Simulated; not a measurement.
# AlN (F-43m): modes against biaxial strain in the (001) plane

Wanted: the shifts of the zone-centre modes of AlN (F-43m) with strain.

Main program and level: unnamed code; DFT LDA, scalar-relativistic, plane waves, PAW; PAW set soft_1.

## Step 1: Set-up

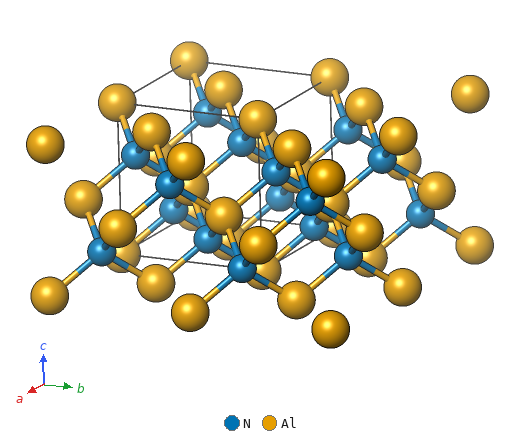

The starting structure, seen slightly off an axis (nitrogen blue, aluminium orange). 2×2×1 cells are drawn. This picture shows the conventional cell, with its axes. Bonds to atoms that aren't drawn are left out. Some periodic images of atoms are drawn too.

## Step 2: Bringing the structure to rest

The cell and atoms are relaxed, since residual forces and stress would shift the frequencies.

input.yaml reads:

```yaml
crystal:
  lattice:
    - [0.0, 2.1839935596, 2.1839935596]
    - [2.1839935596, 0.0, 2.1839935596]
    - [2.1839935596, 2.1839935596, 0.0]
  atoms:
    - { symbol: "N", position: [0.25, 0.25, 0.25] }
    - { symbol: Al, position: [0.0, 0.0, 0.0] }
kpoints:
  mp_grid: { grid: [10, 10, 10] }
hamiltonian:
  xc: lda
  pseudopotentials: { kind: paw, paw: { folder: soft_1 }, xc_functional: pbe }
scf:
  occupations: { method: gaussian, width: 0.02 }
output:
  forces: true
  stress: true
  eigenvalues: true
  write_density: true
  write_potential: true
  elf: true
  volumetric_format: npy
relax:
  adjacent_minimum: "off"
  f_tol: 0.005
  max_steps: 80
  cell: { stress_tol: 0.05 }
```

Started as:

```console
dft run input.yaml --threads 4 --pin off --max-ram 10240MiB --backend cpu --events-out ev --progress --plain --runs-dir out
```

Numbers of over 12 decimals in the logs are rounded to 6 here.

What it wrote:

```text
Engine: dft, x86_64-unknown-linux-gnu
Pseudopotentials: kind: paw
Pseudopotential: N, paw, valence charge 5, recommended cutoff 420 eV (normal), soft_1/N.paw
Pseudopotential: Al, paw, valence charge 3, recommended cutoff 420 eV (normal), soft_1/Al.paw
Functional definition: SPW92
  exchange = slater_x
  correlation = pw_c
Crystal: 2 atoms, lattice volume = 20.835 Å³
Basis set: ecut = 420 eV, 411 PW (Γ)
Bands: 8, of which v1, the nominal top of the filled ones, is band 4 counted from 1 (3 counted from 0)
Symmetry: 24 space group operations
Space group: F-43m (ITA 216), of the structure as read, at distance tolerance 2.8e-5 Å
k-points: 47 of 1000 (time reversal used)
Non-local potential: N, projectors of the file, l = 0: 2, l = 1: 2, l = 2: 1
Non-local potential: Al, projectors of the file, l = 0: 2, l = 1: 2, l = 2: 1
PAW form: soft (Blöchl's): semilocal exchange-correlation on the pseudo side does not see the compensation charge
PAW frozen core: N, regenerated for the run's functional, and the local potential with it (the file was generated under x = pbe(κ = 0.804, μ = 0.219515), c = pbe(β = 0.066725))
PAW frozen core: Al, regenerated for the run's functional, and the local potential with it (the file was generated under x = pbe(κ = 0.804, μ = 0.219515), c = pbe(β = 0.066725))
PAW one-centre angular grid: N, 110 points (default); XC on 64 Gauss nodes
PAW one-centre angular grid: Al, 110 points (default); XC on 64 Gauss nodes
Initial density: superposition of atomic densities (chi_scale 0.1, normalization cell, long waves kept (reshape's long-wave potential 0.00 eV rms))
Initial wavefunctions: pseudopotential atomic-orbital guess
Functional: x = slater, c = lda
SCF iter   1: F=—  HF=-891.283016 eV  |F-HF|=—  |Δ(HF+E_count)|=         —  Δρ=1.34e-1  dr2=4.56e0  ethr=3.10e-3  ⟨swp⟩=4.6  Hψ=2749  notcnv=0
preconditioner: auto → none  [insulator: Δε(μ)=5.576 eV  Ē_g=16.419 eV  σ=0.020 eV  W_gap=1.00  n_scr=0 (ndim 8)  ℏωp=23.0 eV  f_vac=0.000  D(μ)=0.00/eV (n_scr^D=0)  ε∞_Penn≈3.0]
SCF iter   2: F=—  HF=-890.059086 eV  |F-HF|=—  |Δ(HF+E_count)|=    1.22e0  Δρ=7.75e-2  dr2=7.73e-1  ethr=3.10e-3  ⟨swp⟩=3.0  Hψ=1257  notcnv=0
SCF iter   3: F=—  HF=-889.827000 eV  |F-HF|=—  |Δ(HF+E_count)|=   2.32e-1  Δρ=2.20e-2  dr2=5.21e-2  ethr=3.10e-3  ⟨swp⟩=2.4  Hψ=907  notcnv=0
SCF iter   4: F=—  HF=-889.807046 eV  |F-HF|=—  |Δ(HF+E_count)|=   2.00e-2  Δρ=1.00e-3  dr2=7.65e-5  ethr=6.51e-4  ⟨swp⟩=2.0  Hψ=619  notcnv=0
SCF iter   5: F=—  HF=-889.807007 eV  |F-HF|=—  |Δ(HF+E_count)|=   3.96e-5  Δρ=2.82e-4  dr2=5.58e-6  ethr=9.56e-7  ⟨swp⟩=2.0  Hψ=556  notcnv=0
SCF iter   6: F=-889.807003 eV  HF=-889.807003 eV  |F-HF|=3.82e-8  |Δ(HF+E_count)|=   3.43e-6  Δρ=2.78e-5  dr2=7.66e-8  ethr=1.25e-9  ⟨swp⟩=5.2  Hψ=1937  notcnv=0
SCF 1 converged in 6 iterations: F = -889.807003 eV  dr2 = 7.66e-8
  greatest PAW one-centre occupation: 0.782 electrons in one spin orbital (limit 2), on the N atom at site 0 (counted from 0), in its partial waves of l = 0
relax step   1: F+E_penalty+E_count = -889.80700307 eV  Δ(F+E_penalty+E_count) = +0.000e0 eV  max|allowed force component| = 2.082e-16 eV/Å  Δτ_max = 0.0000 Å  P = -3.622 GPa  Ω = 20.835 Å³  (6 SCF iters, dr2 threshold 1.00e-7 eV, accepted)
Crystal: 2 atoms, lattice volume = 20.652 Å³
Initial density: handed on by an earlier stage of this run
Initial wavefunctions: those handed on with the density
iter 1 solved again at ethr=1.27e-5 eV; its pass at ethr=3.10e-3 eV (dr2=1.01e-3 eV) is discarded
SCF iter   1: F=—  HF=-889.810874 eV  |F-HF|=—  |Δ(HF+E_count)|=         —  Δρ=2.08e-3  dr2=1.02e-3  ethr=1.27e-5  ⟨swp⟩=1.0  Hψ=3045  notcnv=0
preconditioner: auto → none  [insulator: Δε(μ)=3.278 eV  Ē_g=15.313 eV  σ=0.020 eV  W_gap=1.00  n_scr=0 (ndim 8)  ℏωp=23.1 eV  f_vac=0.000  D(μ)=0.00/eV (n_scr^D=0)  ε∞_Penn≈3.3]
SCF iter   2: F=—  HF=-889.810604 eV  |F-HF|=—  |Δ(HF+E_count)|=   2.70e-4  Δρ=1.03e-3  dr2=1.56e-4  ethr=1.27e-5  ⟨swp⟩=2.2  Hψ=708  notcnv=0
SCF iter   3: F=—  HF=-889.810553 eV  |F-HF|=—  |Δ(HF+E_count)|=   5.08e-5  Δρ=1.91e-4  dr2=5.20e-6  ethr=1.96e-6  ⟨swp⟩=2.5  Hψ=541  notcnv=0
SCF iter   4: F=-889.810550 eV  HF=-889.810550 eV  |F-HF|=4.84e-9  |Δ(HF+E_count)|=   3.66e-6  Δρ=1.30e-5  dr2=1.68e-8  ethr=2.50e-9  ⟨swp⟩=5.3  Hψ=1956  notcnv=0
SCF 2 converged in 4 iterations: F = -889.810550 eV  dr2 = 1.68e-8
relax step   2: F+E_penalty+E_count = -889.81054970 eV  Δ(F+E_penalty+E_count) = -3.547e-3 eV  max|allowed force component| = 6.708e-17 eV/Å  Δτ_max = 0.0000 Å  P = -1.825 GPa  Ω = 20.652 Å³  energy of the carried Pulay correction = +4.296e-4 eV  (4 SCF iters, dr2 threshold 2.00e-7 eV, accepted)
Crystal: 2 atoms, lattice volume = 20.469 Å³
iter 1 solved again at ethr=1.31e-5 eV; its pass at ethr=3.10e-3 eV (dr2=1.05e-3 eV) is discarded
SCF iter   1: F=—  HF=-889.812339 eV  |F-HF|=—  |Δ(HF+E_count)|=         —  Δρ=2.13e-3  dr2=1.06e-3  ethr=1.31e-5  ⟨swp⟩=1.0  Hψ=3046  notcnv=0
preconditioner: auto → none  [insulator: Δε(μ)=3.282 eV  Ē_g=15.400 eV  σ=0.020 eV  W_gap=1.00  n_scr=0 (ndim 8)  ℏωp=23.2 eV  f_vac=0.000  D(μ)=0.00/eV (n_scr^D=0)  ε∞_Penn≈3.3]
SCF iter   2: F=—  HF=-889.812058 eV  |F-HF|=—  |Δ(HF+E_count)|=   2.81e-4  Δρ=1.03e-3  dr2=1.57e-4  ethr=1.31e-5  ⟨swp⟩=2.2  Hψ=709  notcnv=0
SCF iter   3: F=—  HF=-889.812006 eV  |F-HF|=—  |Δ(HF+E_count)|=   5.18e-5  Δρ=1.91e-4  dr2=5.13e-6  ethr=1.96e-6  ⟨swp⟩=2.5  Hψ=541  notcnv=0
SCF iter   4: F=-889.812002 eV  HF=-889.812002 eV  |F-HF|=4.49e-9  |Δ(HF+E_count)|=   3.74e-6  Δρ=1.31e-5  dr2=1.67e-8  ethr=2.50e-9  ⟨swp⟩=5.3  Hψ=1960  notcnv=0
SCF 3 converged in 4 iterations: F = -889.812002 eV  dr2 = 1.67e-8
  greatest PAW one-centre occupation: 0.783 electrons in one spin orbital (limit 2), on the N atom at site 0 (counted from 0), in its partial waves of l = 0
relax step   3: F+E_penalty+E_count = -889.81200247 eV  Δ(F+E_penalty+E_count) = -1.453e-3 eV  max|allowed force component| = 1.411e-16 eV/Å  Δτ_max = 0.0000 Å  P = +0.046 GPa  Ω = 20.469 Å³  energy of the carried Pulay correction = +8.618e-4 eV  (4 SCF iters, dr2 threshold 2.00e-7 eV, accepted)
Initial wavefunctions: pseudopotential atomic-orbital guess (no wavefunctions were taken with the density)
iter 1 solved again at ethr=5.11e-8 eV; its pass at ethr=3.10e-3 eV (dr2=4.09e-6 eV) is discarded
SCF iter   1: F=—  HF=-889.811239 eV  |F-HF|=—  |Δ(HF+E_count)|=         —  Δρ=9.01e-5  dr2=2.61e-7  ethr=5.11e-8  ⟨swp⟩=2.8  Hψ=3879  notcnv=0
preconditioner: auto → none  [insulator: Δε(μ)=3.249 eV  Ē_g=15.384 eV  σ=0.020 eV  W_gap=1.00  n_scr=0 (ndim 8)  ℏωp=23.2 eV  f_vac=0.000  D(μ)=0.00/eV (n_scr^D=0)  ε∞_Penn≈3.3]
SCF iter   2: F=—  HF=-889.811238 eV  |F-HF|=—  |Δ(HF+E_count)|=   3.58e-7  Δρ=4.23e-5  dr2=7.37e-8  ethr=3.27e-9  ⟨swp⟩=2.6  Hψ=545  notcnv=0
SCF iter   3: F=—  HF=-889.811238 eV  |F-HF|=—  |Δ(HF+E_count)|=   1.67e-8  Δρ=1.74e-5  dr2=1.33e-8  ethr=9.22e-10  ⟨swp⟩=2.1  Hψ=522  notcnv=0
SCF iter   4: F=—  HF=-889.811238 eV  |F-HF|=—  |Δ(HF+E_count)|=   1.31e-9  Δρ=1.19e-6  dr2=6.43e-11  ethr=1.67e-10  ⟨swp⟩=2.6  Hψ=555  notcnv=0
SCF iter   5: F=-889.811238 eV  HF=-889.811238 eV  |F-HF|=1.14e-13  |Δ(HF+E_count)|=  3.42e-11  Δρ=2.07e-8  dr2=4.18e-14  ethr=1.00e-12  ⟨swp⟩=4.6  Hψ=1172  notcnv=0
SCF 4 converged in 5 iterations: F = -889.811238 eV  dr2 = 4.18e-14
relax step   4: F+E_penalty+E_count = -889.81123831 eV  Δ(F+E_penalty+E_count) = +7.642e-4 eV  max|allowed force component| = 1.249e-16 eV/Å  Δτ_max = 0.0000 Å  P = -0.030 GPa  Ω = 20.469 Å³  stress off target by 3.00e-2 GPa  SCF on the basis re-selected at this cell (its energy is not comparable with the rows above)  (5 SCF iters)
basis re-selected at this cell: Δ(F+E_penalty+E_count) = +7.642e-4 eV, ΔP = -0.076 GPa vs the last step (what re-selecting the basis moved, of the pressure what is left beyond the Pulay correction that the steps carried, after the strain that the cell walked since its last selection, with what the two solves' SCF thresholds leave and, on support functions, any second-order correction that the steps lacked; it is no m [...]
SCF converged after 5 iterations
Free energy (F): -889.811238 eV
Harris-Foulkes:  -889.811238 eV  (|F-HF|=1.14e-13)
Internal energy: -889.811238 eV  (E = F + TS)
E sigma→0 (E₀):  -889.811238 eV
Fermi energy:    8.478880 eV
--- Per-component energies (eV) ---
  E_band       = 14.515823
  E_kinetic    = 156.772690
  E_local      = -208.064101  (includes V_loc(G=0)·N_el)
  E_nonlocal   = 46.757489
  E_hartree    = 75.724075
  E_xc         = -98.120220
  E_vxc        = -106.821847  (∫ρ·V_xc dr)
  E_paw        = -564.659863  (= ΣΔE_a)
  E_vpaw       = -25.577448  (= ΣTr[D̂ρ^β])
  E_aug_tail   = 0.000892  (compensation charges beyond the density's cutoff)
  E_ewald      = -298.357962
  E_core_change = 0.135761  (= ΣΔE_core)
  E_smearing   = -0.000000  (= −TS)
  E_closure    = -0.000000  (closes the sum)
  Σ components = -889.811238   (vs F -889.811238, Δ=0.00e0)
--- Forces (eV/Å), atoms counted from 1 ---
  atom   1  N      0.00000000     0.00000000     0.00000000
  atom   2  Al    -0.00000000    -0.00000000    -0.00000000
  max |Σ_I F_I| component: 1.20e-16 eV/Å
--- Stress (GPa, compression-positive) ---
       -0.030010       0.000000       0.000000
        0.000000      -0.030010       0.000000
       -0.000000       0.000000      -0.030010
  P = ⅓ Tr σ = -0.0300 GPa (-0.300 kbar)
--- Band table (eV; the first three rows and the last of 47) ---
  k-point 0: bands = ["-8.0597", "6.8541", "6.8541", "6.8541", "11.2398", "19.3829", "19.3829", "19.3829"]
  k-point 1: bands = ["-7.9074", "6.0497", "6.8021", "6.8021", "11.8803", "19.0001", "19.5163", "19.5163"]
  k-point 2: bands = ["-7.4729", "4.4316", "6.6725", "6.6725", "12.9745", "18.2132", "19.4350", "19.4350"]
  k-point 46: bands = ["-5.1632", "2.7055", "3.6905", "4.1736", "12.5314", "17.6548", "19.2552", "19.5180"]
--- Relaxed structure (3 steps of the walk, 3 accepted, 1 SCFs on fresh bases) ---
  F+E_penalty+E_count = -889.81123831 eV   max|allowed force component| = 1.249e-16 eV/Å   (the final SCF, on the basis selected at the relaxed cell)
  cell:  # Å, volume = 20.4692 Å³
    - [0, 2.171151, 2.171151]
    - [2.171151, 0, 2.171151]
    - [2.171151, 2.171151, 0]
  atoms:
    - { symbol: N, position: [0.250000, 0.250000, 0.250000] }
    - { symbol: Al, position: [0, 0, 0] }
```

Wall time 0.99 s (4 threads of Intel Xeon Platinum 8559C (Emerald Rapids), shared host); peak memory 0.36 GiB.

Relaxation path:

```csv
step,energy less that of the first step (eV),largest force component (eV/Å),pressure (GPa),volume (Å³)
1,0.0000,0.0000,-3.62,20.83
2,-0.0035,0.0000,-1.82,20.65
3,-0.0050,0.0000,0.05,20.47
4*,-0.0042,0.0000,-0.03,20.47
```

Relaxation steps marked * repeat the geometry before them on a plane-wave basis chosen anew for their cell, so energy and pressure can jump there.

Forces are held to the 24 operations that the run works with; a distortion that breaks them can't arise in this run.

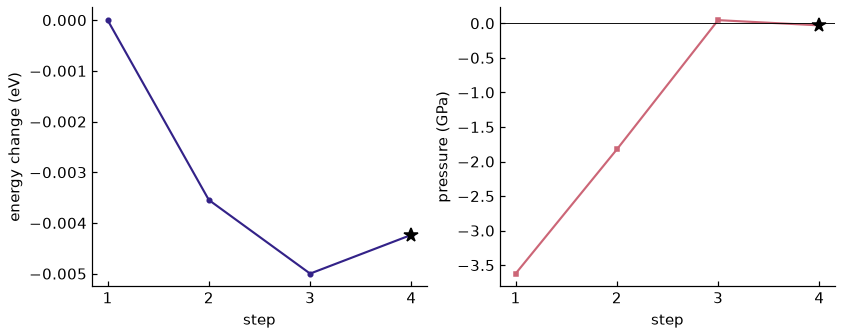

Energy and pressure along the relaxation. Stars mark steps on a basis chosen anew.

```
conventional cell, symmetrised  before  after  change
                         a (Å)   4.368  4.342  -0.6 %
                         b (Å)   4.368  4.342  -0.6 %
                         c (Å)   4.368  4.342  -0.6 %
              volume (Å³/atom)   10.42  10.23  -1.8 %
```

Final coordinates:

```xyz
2
Lattice="0.0000 2.1712 2.1712 2.1712 0.0000 2.1712 2.1712 2.1712 0.0000" Properties=species:S:1:pos:R:3 pbc="T T T"
N     1.0856    1.0856    1.0856
Al    0.0000    0.0000    0.0000
```

Numbers from this step:

```yaml
pressure: -0.03001 GPa
gap_on_the_k_mesh: 3.250 eV
volume_per_atom: 10.23 Å³
```

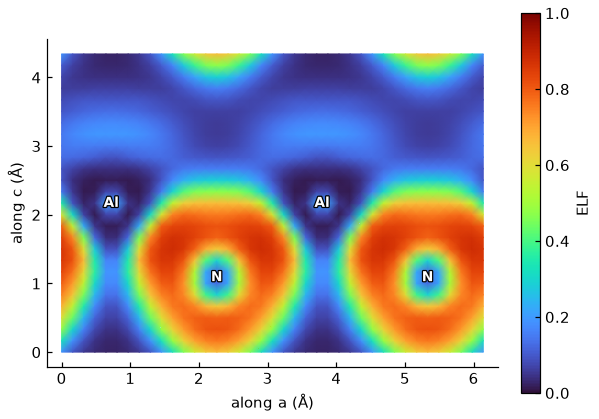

ELF in the ac plane of a cell with a along [110], b along [-110] and c along [001] of the cube at fractional y = 0.500, with atoms of N and Al within 0.2 Å of it. It is the smooth field of the valence electrons, not physical close to the nuclei. The map starts off the cell's origin, so that atoms lie inside it.

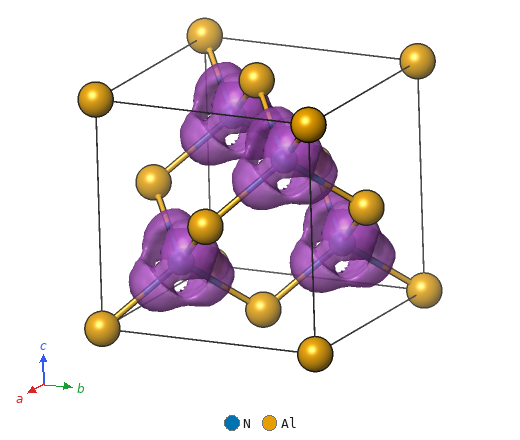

Surface of ELF = 0.8. Bonds to atoms that aren't drawn are left out.

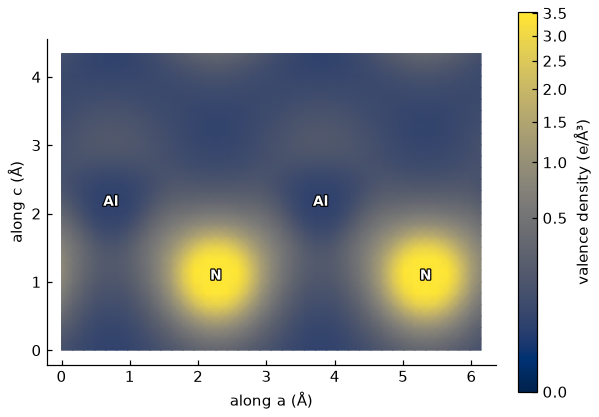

Valence density in the ac plane of a cell with a along [110], b along [-110] and c along [001] of the cube at fractional y = 0.500, with atoms of N and Al within 0.2 Å of it. It is the smooth field of the valence electrons, not physical close to the nuclei. The map starts off the cell's origin, so that atoms lie inside it. The colour scale is stretched toward low values.

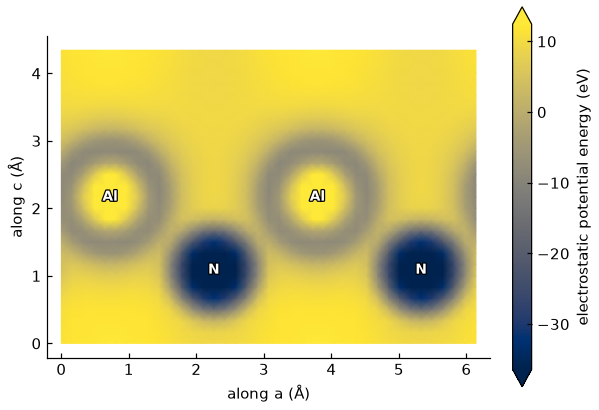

Electrostatic potential energy in the ac plane of a cell with a along [110], b along [-110] and c along [001] of the cube at fractional y = 0.500, with atoms of N and Al within 0.2 Å of it. With pseudopotentials it is smooth inside the atoms' cores, unlike the true potential. The map starts off the cell's origin, so that atoms lie inside it.

In this step the volume went from 10.42 to 10.23 Å³/atom.

## Step 3: Tight relaxation

Phonons need small forces and stress, so the relaxation is finished with tight tolerances on 12×12×12 k points.

input.yaml reads:

```yaml
crystal:
  lattice:
    - [0.0, 2.1711512261, 2.1711512261]
    - [2.1711512261, 0.0, 2.1711512261]
    - [2.1711512261, 2.1711512261, 0.0]
  atoms:
    - { symbol: "N", position: [0.25, 0.25, 0.25] }
    - { symbol: Al, position: [0.0, 0.0, 0.0] }
kpoints:
  mp_grid: { grid: [12, 12, 12] }
hamiltonian:
  xc: lda
  pseudopotentials: { kind: paw, paw: { folder: soft_1 }, xc_functional: pbe }
scf:
  occupations: { method: fixed }
output:
  forces: true
  stress: true
  eigenvalues: true
relax:
  adjacent_minimum: "off"
  f_tol: 0.001
  max_steps: 60
  cell: { stress_tol: 0.01 }
```

What it wrote:

```text
[...]
Crystal: 2 atoms, lattice volume = 20.469 Å³
Basis set: ecut = 420 eV, 411 PW (Γ)
Bands: 8, of which v1, the nominal top of the filled ones, is band 4 counted from 1 (3 counted from 0)
Symmetry: 24 space group operations
[...]
k-points: 72 of 1728 (time reversal used)
[...]
-0.000000       0.000000       0.000880
  P = ⅓ Tr σ = 0.0009 GPa (0.009 kbar)
--- Band table (eV; the first three rows and the last of 72) ---
[...]
--- Relaxed structure (3 steps of the walk, 3 accepted, 1 SCFs on fresh bases) ---
[...]
cell:  # Å, volume = 20.4662 Å³
    - [0, 2.171045, 2.171045]
    - [2.171045, 0, 2.171045]
    - [2.171045, 2.171045, 0]
  atoms:
    - { symbol: N, position: [0.25, 0.25, 0.25] }
    - { symbol: Al, position: [0, 0, 0] }
[key lines of the parts left out:]
SCF converged after 4 iterations
Free energy (F): -889.811233 eV
Fermi energy:    6.855612 eV
```

It took 1.1 s on 4 threads; peak memory 0.36 GiB; 3.8 s of CPU time.

Little changed from the start: no atom moved by 0.005 Å and no cell edge by 0.1 %.

This step gave:

| Property | Result |
| --- | --- |
| pressure | 8.80e-4 GPa |

The forces vanish by symmetry and the pressure is 0.001 GPa, within the tolerances set. The cell now holds 10.23 Å³/atom.

(Part 1 of 3 ends here.)

[Logs are printed without paths, hosts, clocks, repeated set-up lines and the standing remarks that a program may print on its own settings, such as how far it seeks lower states.]

[Hosts, paths, dates, database ids (printed as entryN), source tags and the programs' standing remarks are cut or masked in the printed files.]
